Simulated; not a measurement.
```xyz
2
Lattice="-2.4811 -2.4051 -0.1501 0.1386 -2.3936 2.6218 -2.5317 0.2006 2.6838" Properties=species:S:1:pos:R:3 pbc="T T T"
Na   -2.1809   -2.1773    4.9670
F    -2.4501   -2.4269    2.5478
```

Space group P1; a generated structure, not necessarily the stable one; computed pressure about −8 GPa in this cell.

Computed with DFT, PAW plane waves, r2SCAN.

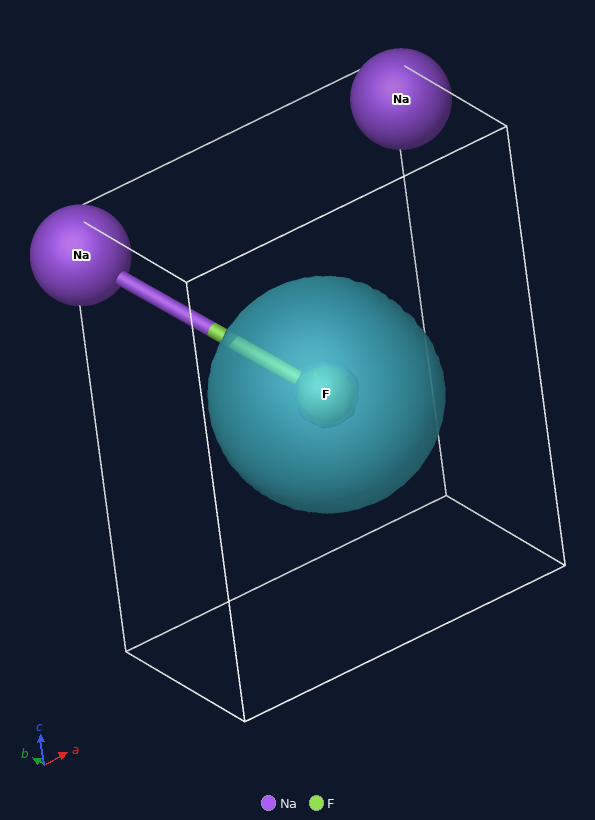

NaF. Isosurface of the ELF at 0.65 (cyan), seen slightly off an axis. Core shells and regions of very low density are left out. Sticks mark near contacts.

Core electrons are frozen (PAW), and the valence fields are smoothed inside the atomic spheres.

### Identify the bonds, lone pairs and shells in this picture.

The ELF exceeds this value in one region wrapped around F (its valence shell), counted in one cell of 2 atoms. Any copies at cell faces, edges or corners count once.

Values along the shortest contacts:
Na–F (2.39 Å): the ELF is about 0.05 at the midpoint; a largely ionic contact. Na–F (2.45 Å): the ELF is about 0.05 at the midpoint: a largely ionic contact.

### Does the calculation make it a metal, or give it a gap?

It is gapped, with a Kohn–Sham gap of 5.6 eV on the k-point mesh, an upper bound to the gap of this method.

### What Bader charges does the calculation give?

Electrons move from Na towards F. Bader charges: Na +0.91 and F −0.91 e.

Cost: the run behind this (2 atoms in its input) took 21 s on 2 threads (processor not recorded). Command: `dft run input.yaml --threads 2 --pin off --max-ram 2560MiB --backend cpu --events-out ev --progress --plain --runs-dir out`. The program was a development build.
